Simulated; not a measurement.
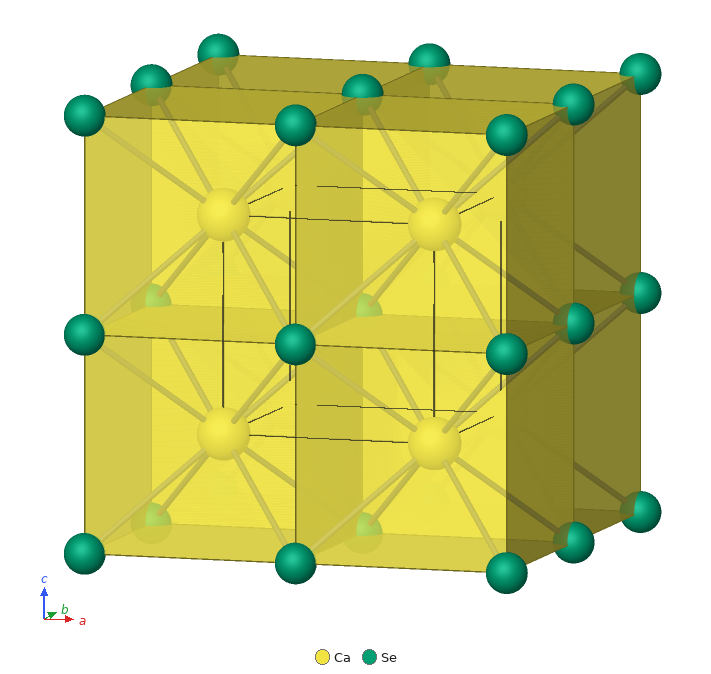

Crystal structure, polyhedral style, seen slightly off an axis. Thin lines show the conventional unit cell, with boundary atoms drawn in all their periodic places. Some neighbours outside the box are added.

CaSe, caesium chloride (CsCl, B2) type, space group Pm-3m (No. 221), a = 3.635 Å, b = 3.635 Å, c = 3.635 Å, α = 90.00°, β = 90.00°, γ = 90.00°. The structure was taken from a structure type filled with these elements by a generator (whether the compound takes this form wasn't checked). Earlier steps of the study may have refined or changed the cell and positions. A calculation with the program used it as input.

This one geometry was computed with an electronic-structure code (DFT, plane waves, PAW) at six levels of theory: r2SCANh, LC-wPBE, PBE with spin-orbit coupling, HSE06, r2SCAN and dielectric-dependent PBE0 (fraction 1/eps_inf of PBE). It was relaxed beforehand with r2SCAN.

Question: How does the band gap change with the level of theory?

Answer: PBE with spin-orbit coupling: a gap of 0.77 eV, direct; r2SCAN: a gap of 1.24 eV, direct; dielectric-dependent PBE0 (fraction 1/eps_inf of PBE): a gap of 1.52 eV, direct; HSE06: a gap of 1.54 eV, direct; r2SCANh: a gap of 1.75 eV, direct; LC-wPBE: a gap of 6.01 eV, direct.

Question: Collect the results in a table.

Answer:
| level | cutoff (eV) | k-mesh of the run's cell | gap (eV) | pressure (GPa) |
| --- | --- | --- | --- | --- |
| r2SCANh | 500 | 6×6×6 | 1.75 | -0.1 |
| LC-wPBE | 420 | 6×6×6 | 6.01 | -0.5 |
| PBE with spin-orbit coupling | 420 | 8×8×8 | 0.77 | 0.7 |
| HSE06 | 420 | 6×6×6 | 1.54 | 0.1 |
| r2SCAN | 500 | 8×8×8 | 1.24 | 0.0 |
| dielectric-dependent PBE0 (fraction 1/eps_inf of PBE) | 420 | 6×6×6 | 1.52 | 0.4 |

Gaps are taken on the k-mesh, the band path or extra points of each run.

Run times: 6 timed runs behind this (inputs of 2 atoms) took 2.5 s to 2 min of wall time each (median 32 s), on 2 threads of Arm Neoverse V2. For example: r2SCAN single point, 2.5 s; LC-wPBE single point, 25 s; HSE06 single point, 38 s; r2SCANh single point, 60 s. Launch command: `dft run input.yaml --threads 2 --pin off --max-ram 2211MiB --backend cpu --events-out ev --progress --plain --runs-dir out`. The times give a sense of scale, and aren't a controlled comparison. The hosts were shared, so the times are rough. The program was a development build.
